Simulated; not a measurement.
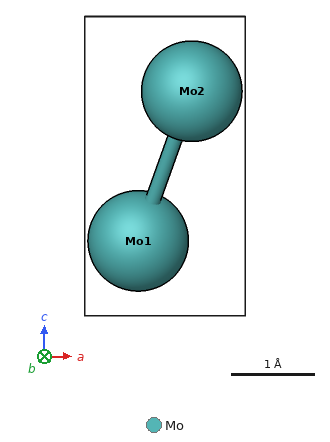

**Figure 1.** The structure as given in the input (ball-and-stick view of the cell of the calculation, along the b axis; atoms are numbered from 1 in the order of the input). Near neighbours in the crystal (not all of them lie inside the picture): Mo has 12 Mo at 2.24 to 2.26 Å.

## Mo: single-point calculation

Mo (2 atoms in the cell), computed with DFT, PBE, PAW with the program's default frozen-core files, scalar-relativistic, no spin polarisation.

It belongs to a series of runs on one base structure; here: volume scaled by 0.5, PAW files. Figures and captions count atoms from 1; the log counts them from 0 in places.

Input file:
```yaml
crystal:
  lattice:
    - [2.2603875736, 0.0, 0.0]
    - [-1.1301937868, 1.9575530612, 0.0]
    - [0.0, 0.0, 3.6415675568]
  atoms:
    - { symbol: Mo, position: [0.3333333333, 0.6666666667, 0.25] }
    - { symbol: Mo, position: [0.6666666667, 0.3333333333, 0.75] }
kpoints:
  mp_grid: { grid: [15, 15, 8] }
scf:
  occupations: { method: fermi_dirac, width: 0.08 }
hamiltonian:
  xc: pbe
  pseudopotentials: { kind: paw }
output:
  forces: true
  stress: true
  eigenvalues: true
  populations: true
  write_density: true
  write_potential: true
  elf: true
  volumetric_format: npy
```

Run on 1 thread of Arm Neoverse V1, 24 GiB of memory available, shared host.

Run as:
```bash
dft run input.yaml --threads 1 --pin off --max-ram 2048MiB --backend cpu --events-out ev --progress --plain --runs-dir out
```

The program's output:
```
Engine: dft, aarch64-unknown-linux-gnu
Pseudopotentials: kind: paw
Pseudopotential: Mo, paw, valence charge 14, recommended cutoff 420 eV (normal), Mo.paw
Functional definition: PBE
  parameter kappa = 0.804
  parameter beta = 0.06672455060314922
  exchange = pbe_x(kappa = kappa, mu = beta*pi^2/3)
  correlation = pbe_c(beta = beta)
Crystal: 2 atoms, lattice volume = 16.113 Å³
Basis set: ecut = 420 eV, 313 PW (Γ), exchange–correlation on 32×32×50 points (8 copies of the dense FFT grid, shifted against one another)
Bands: 18, of which v1, the nominal top of the filled ones, is band 14 counted from 1 (13 counted from 0)
Symmetry: 24 space group operations
Space group: P63/mmc (ITA 194), of the structure as read, at distance tolerance 2.5e-5 Å
k-points: 135 of 1800
Non-local potential: Mo, projectors of the file, l = 0: 3, l = 1: 2, l = 2: 2, l = 3: 1
PAW form: soft (Blöchl's): semilocal exchange-correlation on the pseudo side does not see the compensation charge
PAW one-centre angular grid: Mo, 590 points (default); XC on 64 Gauss nodes
Initial density: superposition of atomic densities (neutral atoms: chi_scale 0, normalization atom), corrected by the library's trained network
Initial wavefunctions: pseudopotential atomic-orbital guess
Functional: x = pbe(κ = 0.804, μ = 0.2195149727645171), c = pbe(β = 0.06672455060314922)
SCF iter   1: F=—  HF=-9893.969360 eV  |F-HF|=—  |Δ(HF+E_count)|=         —  Δρ=1.13e-1  dr2=7.46e-1  ethr=1.77e-3  ⟨swp⟩=5.4  Hψ=12056  notcnv=0
preconditioner: auto → none  [metal: Δε(μ)=0.014 eV  Ē_g=24.795 eV  σ=0.080 eV  W_gap=0.04  n_scr=2 (ndim 8)  ℏωp=45.3 eV  f_vac=0.000  D(μ)=1.42/eV (n_scr^D=22)  sad-step TF]
SCF iter   2: F=—  HF=-9893.849412 eV  |F-HF|=—  |Δ(HF+E_count)|=   1.20e-1  Δρ=6.74e-2  dr2=2.69e-1  ethr=1.77e-3  ⟨swp⟩=2.0  Hψ=3950  notcnv=0  defer=4
SCF iter   3: F=—  HF=-9893.783852 eV  |F-HF|=—  |Δ(HF+E_count)|=   6.56e-2  Δρ=2.72e-3  dr2=3.16e-4  ethr=9.60e-4  ⟨swp⟩=2.8  Hψ=4542  notcnv=0  defer=4
SCF iter   4: F=—  HF=-9893.784525 eV  |F-HF|=—  |Δ(HF+E_count)|=   6.73e-4  Δρ=3.65e-4  dr2=1.07e-5  ethr=1.13e-6  ⟨swp⟩=2.3  Hψ=4000  notcnv=0  defer=4
SCF iter   5: F=—  HF=-9893.784521 eV  |F-HF|=—  |Δ(HF+E_count)|=   3.82e-6  Δρ=6.32e-5  dr2=3.38e-7  ethr=3.83e-8  ⟨swp⟩=2.0  Hψ=4235  notcnv=0  defer=4
SCF iter   6: F=-9893.784521 eV  HF=-9893.784521 eV  |F-HF|=7.57e-10  |Δ(HF+E_count)|=   6.14e-8  Δρ=1.13e-5  dr2=6.07e-9  ethr=3.57e-10  ⟨swp⟩=9.2  Hψ=16801  notcnv=0
SCF 1 converged in 6 iterations: F = -9893.784521 eV  dr2 = 6.07e-9
  greatest PAW one-centre occupation: 1.009 electrons in one spin orbital (limit 2), on the Mo atom at site 1 (counted from 0), in its partial waves of l = 1
```

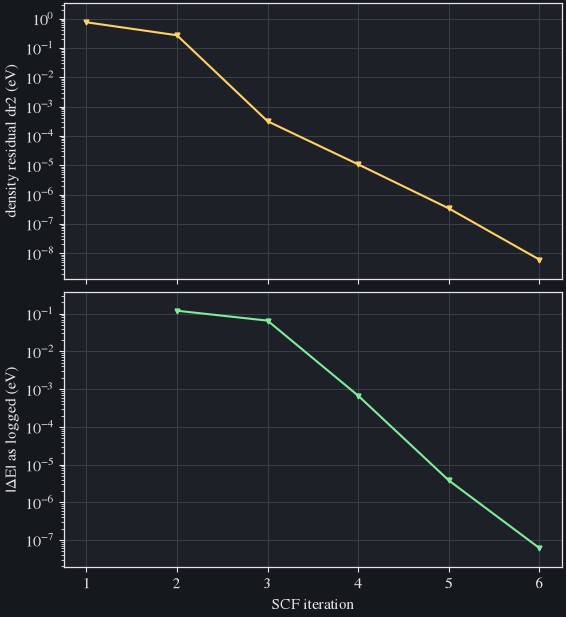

**Figure 2.** Convergence of the self-consistent field: density residual dr2 and size of the energy change against the SCF iteration. The residual falls at every step.

```
SCF converged after 6 iterations
Free energy (F): -9893.784521 eV
Harris-Foulkes:  -9893.784521 eV  (|F-HF|=7.57e-10)
Internal energy: -9893.755359 eV  (E = F + TS)
E sigma→0 (E₀):  -9893.769940 eV
Entropy (-TS):   -0.029162 eV (-14.581 meV/atom)
Fermi energy:    42.752151 eV
--- Per-component energies (eV) ---
  E_band       = 459.744476
  E_kinetic    = 980.309178
  E_local      = -593.380375  (includes V_loc(G=0)·N_el)
  E_nonlocal   = 316.763846
  E_hartree    = 278.993280
  E_xc         = -391.048385
  E_vxc        = -490.726214  (∫ρ·V_xc dr)
  E_paw        = -6419.415182  (= ΣΔE_a)
  E_vpaw       = -311.210044  (= ΣTr[D̂ρ^β])
  E_aug_tail   = 0.000078  (compensation charges beyond the density's cutoff)
  E_ewald      = -4065.977800
  E_smearing   = -0.029162  (= −TS)
  E_closure    = 0.000000  (closes the sum)
  Σ components = -9893.784521   (vs F -9893.784521, Δ=0.00e0)
--- Forces (eV/Å), atoms counted from 1 ---
  atom   1  Mo     0.00000000    -0.00000000     0.00000000
  atom   2  Mo     0.00000000     0.00000000     0.00000000
  max |Σ_I F_I| component: 3.70e-17 eV/Å
--- Stress (GPa, compression-positive) ---
      612.362990       0.000000       0.000000
        0.000000     612.362990       0.000000
        0.000000       0.000000     612.206735
  P = ⅓ Tr σ = 612.3109 GPa (6123.109 kbar)
--- Band table (eV; the first three rows and the last of 135) ---
  k-point 0: bands = ["-21.0234", "-18.3155", "1.9259", "9.3610", "9.3610", "10.4824", "10.4824", "10.6486", "33.2992", "36.6959", "39.2709", "39.2709", "39.4496", "41.2099", "41.2099", "42.9127", "42.9127", "48.9018"]
  k-point 1: bands = ["-20.9383", "-18.4435", "2.2319", "9.4019", "9.4019", "10.2543", "10.4378", "10.4378", "33.4585", "37.0038", "39.0938", "39.0938", "39.3523", "40.9309", "40.9309", "43.4670", "43.4670", "49.1435"]
  k-point 2: bands = ["-20.6903", "-18.7934", "3.1034", "9.1793", "9.5190", "9.5190", "10.3118", "10.3118", "33.9262", "37.2622", "38.8383", "38.8383", "39.6878", "40.2842", "40.2842", "44.8107", "44.8107", "47.7814"]
  k-point 134: bands = ["-17.7636", "-17.7636", "3.5007", "3.5007", "5.0842", "5.0842", "9.1742", "9.1742", "35.0526", "35.0526", "36.9687", "36.9687", "41.8736", "41.8736", "42.8914", "42.8914", "49.3690", "49.3690"]
--- Löwdin populations: 2 sites ---
  site symbol       q [e]
     0     Mo     13.9445
     1     Mo     13.9445
  spilling = 0.003966 (of n_electrons = 28.000000)
```

File populations.tsv:
```
# site	symbol	l	j	q
# orbitals = lowdin
# n_electrons = 28.000000
# spilling = 0.003966
0	Mo	0_4S	-	1.857005
0	Mo	0_5S	-	0.414616
0	Mo	1_4P	-	5.857810
0	Mo	2_4D	-	5.815048
1	Mo	0_4S	-	1.857005
1	Mo	0_5S	-	0.414616
1	Mo	1_4P	-	5.857810
1	Mo	2_4D	-	5.815048
```

File rho_z.tsv:
```
# z_ang	rho[e/angstrom^3]
# format = dft-planar-average/11
# lattice	2.260387574	0.000000000	0.000000000
# lattice	-1.130193787	1.957553061	0.000000000
# lattice	0.000000000	0.000000000	3.641567557
# sites	2
# site	42	0.000000000	1.305035374	0.910391889
# site	42	1.130193787	0.652517687	2.731175668
0.000000	8.189681e-1
0.145663	9.273856e-1
0.291325	1.241165e0
0.436988	1.695520e0
0.582651	2.152479e0
0.728314	2.476617e0
0.873976	2.614314e0
1.019639	2.568931e0
1.165302	2.336682e0
1.310964	1.933525e0
1.456627	1.458128e0
1.602290	1.060773e0
1.747952	8.461674e-1
1.893615	8.461674e-1
2.039278	1.060773e0
2.184941	1.458128e0
2.330603	1.933525e0
2.476266	2.336682e0
2.621929	2.568931e0
2.767591	2.614314e0
2.913254	2.476617e0
3.058917	2.152479e0
3.204579	1.695520e0
3.350242	1.241165e0
3.495905	9.273856e-1
```

File v_z.tsv:
```
# z_ang	v_es[eV]	v_tot[eV]
# format = dft-planar-average/11
# xc	pbe
# density_cutoff_ev	1680
# datasets	Mo=:simpson_from_first_knot:soft
# lattice	2.260387574	0.000000000	0.000000000
# lattice	-1.130193787	1.957553061	0.000000000
# lattice	0.000000000	0.000000000	3.641567557
# sites	2
# site	42	0.000000000	1.305035374	0.910391889
# site	42	1.130193787	0.652517687	2.731175668
0.000000	2.856731e1	1.402345e1
0.145663	2.674024e1	1.177123e1
0.291325	2.208886e1	6.095240e0
0.436988	1.627305e1	-9.722131e-1
0.582651	1.075543e1	-7.605127e0
0.728314	6.658960e0	-1.244839e1
0.873976	4.754312e0	-1.466466e1
1.019639	5.399770e0	-1.391745e1
1.165302	8.472337e0	-1.031433e1
1.310964	1.339943e1	-4.440573e0
1.456627	1.922612e1	2.612583e0
1.602290	2.466629e1	9.234852e0
1.747952	2.809514e1	1.343915e1
1.893615	2.809514e1	1.343915e1
2.039278	2.466629e1	9.234852e0
2.184941	1.922612e1	2.612583e0
2.330603	1.339943e1	-4.440573e0
2.476266	8.472337e0	-1.031433e1
2.621929	5.399770e0	-1.391745e1
2.767591	4.754312e0	-1.466466e1
2.913254	6.658960e0	-1.244839e1
3.058917	1.075543e1	-7.605127e0
3.204579	1.627305e1	-9.722131e-1
3.350242	2.208886e1	6.095240e0
3.495905	2.674024e1	1.177123e1
```

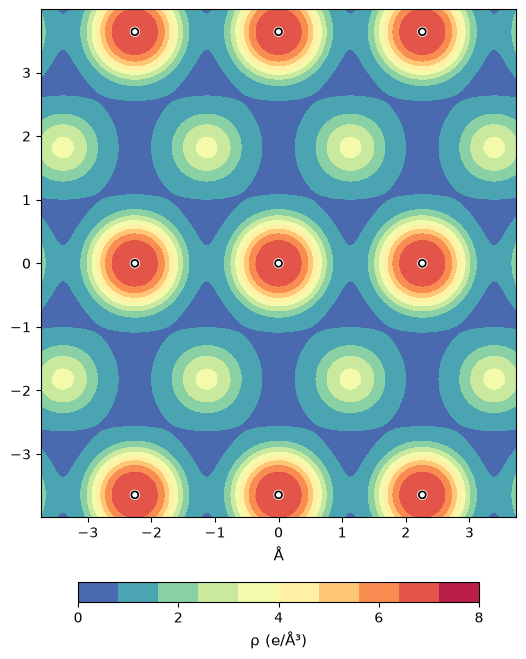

**Figure 3.** Valence charge density (pseudo) on the (100) plane of the conventional cell. Circles mark the nuclei in the plane (Mo). Atoms in the plane: Mo. Mo–Mo (2.26 Å): the density is about 0.86 e/Å³ at the midpoint. Away from the nuclei the density in this plane falls to 0.64 e/Å³ at its lowest. In a PAW calculation such maps are meaningful between the atoms, not at the nuclei.

Key numbers:

| quantity | value |
| --- | --- |
| outcome | converged |
| space group (tolerance 0.01 Å) | P6₃/mmc (194) |
| electrons treated | 28 |
| free energy | −9893.7845 eV |
| Fermi energy | 42.752 eV |
| pressure | 612.31 GPa |
| largest force (length of the vector) | under 0.001 eV/Å |
| wall time | 3.3 s |
| peak memory | 0.31 GiB |

Notes:

The cell is under a pressure of 612 GPa at this level, so it is not at its volume of zero pressure.
